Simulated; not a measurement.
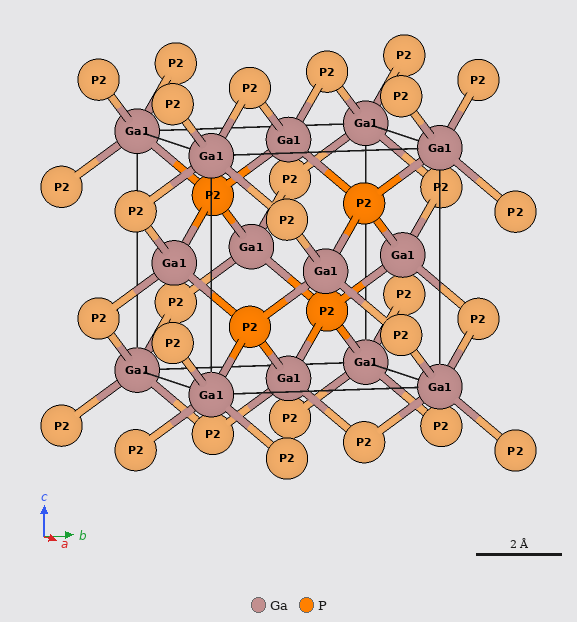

Fig. 1: The structure (ball-and-stick view of the cell 4 times as large as that of the calculation, set on its symmetry axes, seen slightly off an axis; neighbours outside the cell are drawn fainter; atoms are numbered from 1 in the order of the input). Near neighbours in the crystal (not all of them lie inside the picture): Ga has 4 P at 2.45 Å; P has 4 Ga at 2.45 Å.

## Band-structure calculation, with input and output: GaP

GaP (F-43m, 2 atoms in the cell), computed with DFT, r2SCAN, plane waves, PAW, no spin polarisation.

The structure was built on a prototype by a generator. The geometry comes from this level: r2SCAN (a point of a series of strains). It belongs to a series of runs on one base structure; here: hydrostatic strain +3.9%. Figures and captions count atoms from 1; the log counts them from 0 in places.

The input
```yaml
crystal:
  lattice:
    - [0.0, 2.8316898682, 2.8316898682]
    - [2.8316898682, 0.0, 2.8316898682]
    - [2.8316898682, 2.8316898682, 0.0]
  atoms:
    - { symbol: Ga, position: [0.0, 0.0, 0.0] }
    - { symbol: P, position: [0.25, 0.25, 0.25] }
kpoints:
  mp_grid: { grid: [8, 8, 8] }
  band_path:
    path:
      - [0.0, 0.0, 0.0]
      - [-0.5, -0.5, 0.0]
      - [-0.375, -0.375, 0.25]
      - [-0.375, 0.0, 0.375]
      - [0.0, 0.0, 0.5]
      - [-0.5, -0.25, 0.25]
    npoints: 1
hamiltonian:
  xc: r2scan
scf:
  occupations: { method: fixed }
  n_extra_bands: 4
output:
  forces: true
  stress: true
  eigenvalues: true
  write_density: true
  write_potential: true
  elf: true
  volumetric_format: npy
```

Launch command:
```bash
dft run input.yaml --threads 4 --pin off --max-ram 3686MiB --backend cpu --events-out ev --progress --plain --runs-dir out
```

The program's output
```
scf.n_extra_bands = 4 over 9 filled bands (N_el = 18.0): the run solves 13 bands
Engine: dft, aarch64-unknown-linux-gnu
Pseudopotentials: kind: paw
Pseudopotential: Ga, paw, valence charge 13, recommended cutoff 500 eV (meta_gga), Ga.paw
Pseudopotential: P, paw, valence charge 5, recommended cutoff 500 eV (meta_gga), P.paw
Functional definition: r2SCAN
  parameter k0 = 0.174
  parameter k1 = 0.065
  parameter a1 = 4.9479
  exchange = r2scan_x(k0 = k0, k1 = k1, a1 = a1)
  correlation = r2scan_c
Crystal: 2 atoms, lattice volume = 45.412 Å³
Basis set: ecut = 500 eV, 1139 PW (Γ), exchange–correlation on 120×120×120 points (64 copies of the dense FFT grid, shifted against one another)
Bands: 13, of which v1, the nominal top of the filled ones, is band 9 counted from 1 (8 counted from 0)
Symmetry: 24 space group operations
Space group: F-43m (ITA 216), of the structure as read, at distance tolerance 3.6e-5 Å
k-points: 29 of 512 (time reversal used)
Non-local potential: Ga, projectors of the file, l = 0: 2, l = 1: 2, l = 2: 3, l = 3: 1
Non-local potential: P, projectors of the file, l = 0: 2, l = 1: 2, l = 2: 2
PAW form: soft (Blöchl's): semilocal exchange-correlation on the pseudo side does not see the compensation charge
PAW frozen core: Ga, regenerated for the run's functional (the file was generated under x = pbe(κ = 0.804, μ = 0.2195149727645171), c = pbe(β = 0.06672455060314922))
PAW frozen core: P, regenerated for the run's functional (the file was generated under x = pbe(κ = 0.804, μ = 0.2195149727645171), c = pbe(β = 0.06672455060314922))
PAW one-centre angular grid: Ga, 590 points (default); XC on 160 Gauss nodes
PAW one-centre angular grid: P, 302 points (default); XC on 160 Gauss nodes
Initial density: superposition of atomic densities (neutral atoms: chi_scale 0, normalization atom), corrected by the library's trained network
Initial wavefunctions: pseudopotential atomic-orbital guess
Functional: x = r2scan, c = r2scan; τ floored in thin density (d = 2e-4 eV/Å³)
SCF iter   1: F=—  HF=-4550.346846 eV  |F-HF|=—  |Δ(HF+E_count)|=         —  Δρ=8.45e-3  dr2=1.86e-2  dr2_τ=4.67e-3  ethr=1.77e-3  ⟨swp⟩=5.0  Hψ=1983  notcnv=0  defer=47
preconditioner: auto → none  [insulator: Δε(μ)=1.307 eV  Ē_g=15.898 eV  n_scr=14 (ndim 8)  ℏωp=23.4 eV  f_vac=0.030  ε∞_Penn≈3.2]
SCF iter   2: F=—  HF=-4550.351390 eV  |F-HF|=—  |Δ(HF+E_count)|=   4.54e-3  Δρ=2.14e-3  dr2=3.12e-3  dr2_τ=8.85e-5  ethr=1.04e-4  ⟨swp⟩=2.2  Hψ=945  notcnv=0  defer=54
SCF iter   3: F=—  HF=-4550.350157 eV  |F-HF|=—  |Δ(HF+E_count)|=   1.23e-3  Δρ=1.72e-3  dr2=5.93e-4  dr2_τ=7.61e-6  ethr=1.73e-5  ⟨swp⟩=2.3  Hψ=713  notcnv=0  defer=52
SCF iter   4: F=—  HF=-4550.350354 eV  |F-HF|=—  |Δ(HF+E_count)|=   1.97e-4  Δρ=1.39e-4  dr2=9.71e-6  dr2_τ=8.90e-8  ethr=3.29e-6  ⟨swp⟩=2.7  Hψ=621  notcnv=0  defer=51
SCF iter   5: F=—  HF=-4550.350348 eV  |F-HF|=—  |Δ(HF+E_count)|=   5.44e-6  Δρ=3.76e-5  dr2=3.00e-7  dr2_τ=7.32e-9  ethr=5.39e-8  ⟨swp⟩=2.9  Hψ=706  notcnv=0  defer=17
SCF iter   6: F=-4550.350348 eV  HF=-4550.350348 eV  |F-HF|=2.28e-8  |Δ(HF+E_count)|=   3.20e-8  Δρ=7.78e-6  dr2=3.01e-8  dr2_τ=1.63e-9  ethr=5.56e-10  ⟨swp⟩=11.8  Hψ=3164  notcnv=0
SCF 1 converged in 6 iterations: F = -4550.350348 eV  dr2 = 3.01e-8
  greatest PAW one-centre occupation: 0.994 electrons in one spin orbital (limit 2), on the Ga atom at site 0 (counted from 0), in its partial waves of l = 2
NSCF: frozen V_eff on 6 k-points
SCF converged after 6 iterations
Free energy (F): -4550.350348 eV
Harris-Foulkes:  -4550.350348 eV  (|F-HF|=2.28e-8)
Internal energy: -4550.350348 eV  (E = F + TS)
E sigma→0 (E₀):  -4550.350348 eV
Fermi energy:    5.527194 eV
--- Per-component energies (eV) ---
  E_band       = -88.084357
  E_kinetic    = 182.012379
  E_local      = -2278.431838  (includes V_loc(G=0)·N_el)
  E_nonlocal   = 460.470035
  E_hartree    = 1049.320569
  E_xc         = -119.135504
  E_vxc        = -122.259088  (∫ρ·V_xc dr)
  E_paw        = -2580.537863  (= ΣΔE_a)
  E_vpaw       = -434.454801  (= ΣTr[D̂ρ^β])
  E_aug_tail   = -0.000039  (compensation charges beyond the density's cutoff)
  E_vtau       = 5.935497  (kinetic-family band-sum trace: ∫τ·v_τ [+ j·A + Jᵃ·Aᵃ] dr)
  E_ewald      = -1263.304175
  E_core_change = -0.743912  (= ΣΔE_core)
  E_smearing   = -0.000000  (= −TS)
  E_closure    = 0.000000  (closes the sum)
  Σ components = -4550.350348   (vs F -4550.350348, Δ=0.00e0)
--- Forces (eV/Å), atoms counted from 1 ---
  atom   1  Ga     0.00000000    -0.00000000     0.00000000
  atom   2  P     -0.00000000     0.00000000     0.00000000
  max |Σ_I F_I| component: 1.11e-16 eV/Å
--- Stress (GPa, compression-positive) ---
       -7.784429       0.000000      -0.000000
       -0.000000      -7.784429       0.000000
       -0.000000       0.000000      -7.784429
  P = ⅓ Tr σ = -7.7844 GPa (-77.844 kbar)
--- Band table (eV; the first three rows and the last of 29) ---
  k-point 0: bands = ["-9.3272", "-9.3272", "-9.3272", "-9.2478", "-9.2478", "-6.6670", "5.5272", "5.5272", "5.5272", "6.9026", "9.7087", "9.7087", "9.7087"]
  k-point 1: bands = ["-9.3363", "-9.3238", "-9.3238", "-9.2477", "-9.2477", "-6.4845", "3.9085", "5.3278", "5.3278", "7.7311", "10.0259", "10.0259", "10.1280"]
  k-point 2: bands = ["-9.3571", "-9.3163", "-9.3163", "-9.2468", "-9.2468", "-5.9707", "1.7974", "4.9395", "4.9395", "7.6319", "10.5187", "10.5187", "11.7999"]
  k-point 28: bands = ["-9.4007", "-9.2982", "-9.2825", "-9.2581", "-9.2410", "-4.0309", "-0.7313", "2.3369", "2.5120", "10.2872", "10.5111", "11.7404", "12.0601"]
```

File bands.tsv
```
# k_distance	band_0	band_1	band_2	band_3	band_4	band_5	band_6	band_7	band_8	band_9	band_10	band_11	band_12
# fermi_ev = 5.527194
# lock_threshold_ev = 1e-6
# [0, 0, 0] at k_distance = 0.000000
# [-0.5, -0.5, 0] at k_distance = 1.109441
# [-0.375, -0.375, 0.25] at k_distance = 1.501688
# [-0.375, 0, 0.375] at k_distance = 2.181079
# [0, 0, 0.5] at k_distance = 2.860470
# [-0.5, -0.25, 0.25] at k_distance = 3.644963
# levels_relative_to = fermi_ev
# free_energy_ev = -4550.350348
# largest_residual_norms_ev = 1.047e-3 1.231e-3 1.562e-3 9.510e-4 1.233e-3 5.724e-4 1.296e-3 1.822e-3 1.040e-3 3.860e-3 1.562e-3 1.809e-3 2.445e-3
0.000000	-14.854363	-14.854363	-14.854363	-14.774950	-14.774950	-12.194194	0.000000	0.000000	0.000000	1.375445	4.181471	4.181471	4.181471
1.109441	-14.942059	-14.807045	-14.807045	-14.797889	-14.759393	-9.618193	-6.433584	-2.415388	-2.415388	2.116018	2.147887	10.423735	10.423735
1.501688	-14.930053	-14.819518	-14.813557	-14.787420	-14.765906	-9.659109	-6.249682	-3.499098	-2.024675	2.531335	4.937212	8.317863	8.335984
2.181079	-14.930053	-14.819518	-14.813557	-14.787420	-14.765906	-9.659109	-6.249682	-3.499098	-2.024675	2.531335	4.937212	8.317863	8.335984
2.860470	-14.911628	-14.835506	-14.835506	-14.770010	-14.770010	-10.398666	-6.222230	-1.008109	-1.008109	1.666372	5.043441	5.043441	8.518998
3.644963	-14.927900	-14.825413	-14.809675	-14.785272	-14.768212	-9.558103	-6.258528	-3.190339	-3.015163	4.759958	4.983933	6.213181	6.532863
```

File rho_z.tsv
```
# z_ang	rho[e/angstrom^3]
# format = dft-planar-average/11
# lattice	0.000000000	2.831689868	2.831689868
# lattice	2.831689868	0.000000000	2.831689868
# lattice	2.831689868	2.831689868	0.000000000
# sites	2
# site	31	0.000000000	0.000000000	0.000000000
# site	15	1.415844934	1.415844934	1.415844934
0.000000	1.386546e0
0.133487	1.281953e0
0.266974	1.001411e0
0.400461	7.145769e-1
0.533949	5.175343e-1
0.667436	4.073651e-1
0.800923	3.459239e-1
0.934410	3.053903e-1
1.067897	2.746460e-1
1.201384	2.507496e-1
1.334871	2.323401e-1
1.468359	2.170816e-1
1.601846	2.017380e-1
1.735333	1.841195e-1
1.868820	1.641936e-1
2.002307	1.438019e-1
2.135794	1.253414e-1
2.269281	1.103727e-1
2.402769	9.960753e-2
2.536256	9.319796e-2
2.669743	9.126856e-2
2.803230	9.456078e-2
2.936717	1.045097e-1
3.070204	1.238285e-1
3.203691	1.582320e-1
3.337179	2.220137e-1
3.470666	3.458972e-1
3.604153	5.698277e-1
3.737640	8.964247e-1
3.871127	1.226775e0
```

File v_z.tsv
```
# z_ang	v_es[eV]	v_tot[eV]
# format = dft-planar-average/11
# xc	r2scan
# density_cutoff_ev	2000
# datasets	Ga=:simpson_from_first_knot:soft:shift=0	P=:simpson_from_first_knot:soft:shift=0
# lattice	0.000000000	2.831689868	2.831689868
# lattice	2.831689868	0.000000000	2.831689868
# lattice	2.831689868	2.831689868	0.000000000
# sites	2
# site	31	0.000000000	0.000000000	0.000000000
# site	15	1.415844934	1.415844934	1.415844934
0.000000	1.117799e0	-1.023758e1
0.133487	2.333313e-1	-1.148237e1
0.266974	-8.151885e-1	-1.274541e1
0.400461	-1.886060e0	-1.389609e1
0.533949	-2.779736e0	-1.473607e1
0.667436	-3.317808e0	-1.516750e1
0.800923	-3.393133e0	-1.509943e1
0.934410	-2.998096e0	-1.442886e1
1.067897	-2.219673e0	-1.325855e1
1.201384	-1.176174e0	-1.178084e1
1.334871	8.667062e-2	-1.005688e1
1.468359	1.583833e0	-8.076557e0
1.601846	3.244454e0	-5.940161e0
1.735333	4.899606e0	-3.849803e0
1.868820	6.350750e0	-1.961540e0
2.002307	7.449230e0	-4.148211e-1
2.135794	8.167086e0	6.606707e-1
2.269281	8.581742e0	1.339860e0
2.402769	8.765425e0	1.731117e0
2.536256	8.736152e0	1.803041e0
2.669743	8.505675e0	1.595008e0
2.803230	8.055954e0	1.129019e0
2.936717	7.349145e0	3.225583e-1
3.070204	6.445530e0	-8.222688e-1
3.203691	5.487475e0	-2.241241e0
3.337179	4.589731e0	-3.798172e0
3.470666	3.794663e0	-5.310137e0
3.604153	3.091628e0	-6.695192e0
3.737640	2.448794e0	-7.930229e0
3.871127	1.823166e0	-9.065761e0
```

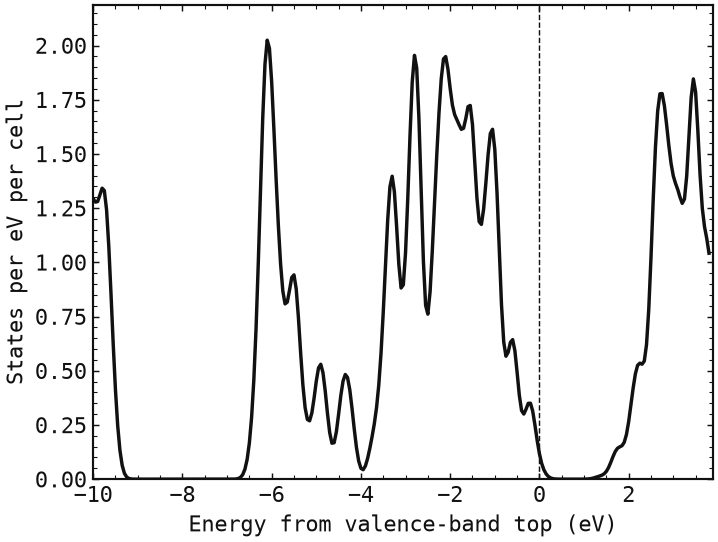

Fig. 2: Density of states (the curve is built from the levels of the k mesh with Gaussians 0.3 eV wide, which also blur the band edges), with energies from the valence-band top. There is a gap of 1.38 eV on the k-point mesh. Small ripples come from the finite k-point mesh.

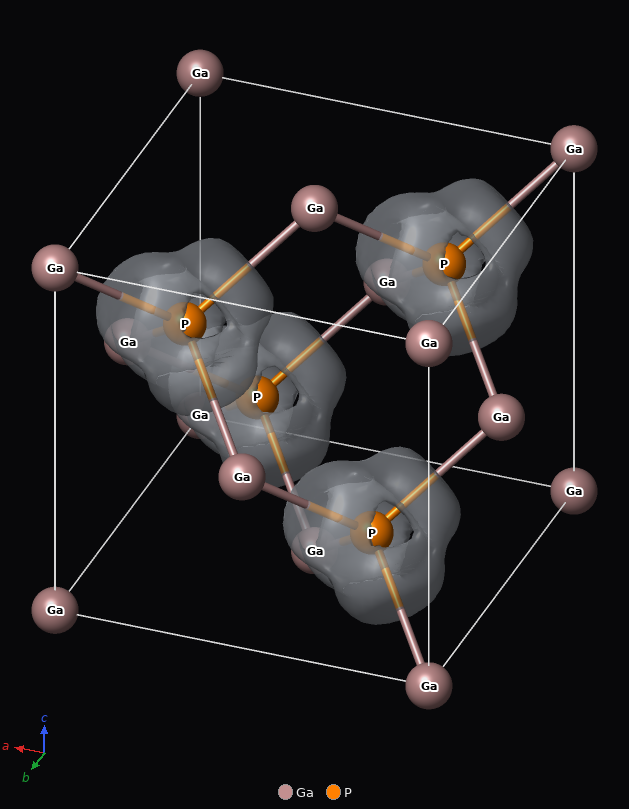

Fig. 3: Isosurface of the ELF at 0.75 (grey), seen at an oblique angle. Core shells and regions of very low density are left out. Sticks mark near contacts. The outline is the cell set on symmetry axes. Profiles from the grid: Ga–P (2.45 Å): the ELF is about 0.80 at the midpoint. In a PAW calculation such maps are meaningful between the atoms, not at the nuclei.

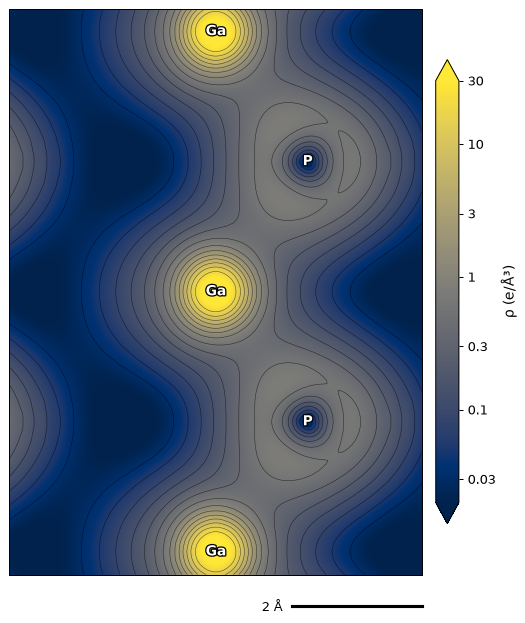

Fig. 4: Valence charge density (pseudo) on the (101) plane of the conventional cell. The plane passes through Ga and P nuclei. Ga–P (2.45 Å): the density is about 0.49 e/Å³ at the midpoint. Away from the nuclei the density in this plane falls to 0.01 e/Å³ at its lowest.

Results in brief

| quantity | value |
| --- | --- |
| outcome | converged |
| space group (tolerance 0.01 Å) | F-43m (216) |
| electrons treated | 18 |
| free energy | −4550.3503 eV |
| Fermi energy | 5.527 eV |
| gap on the k-point mesh | 1.38 eV |
| pressure | −7.78 GPa |
| largest force (length of the vector) | under 0.001 eV/Å |
| hardware | 4 threads of Arm Neoverse N1, 98 GiB of memory available, shared host |
| wall time | 3 s (CPU time 9.9 s) |
| peak memory | 0.45 GiB |

The cell is under a tension of 7.8 GPa at this level, so it is not at its volume of zero pressure.
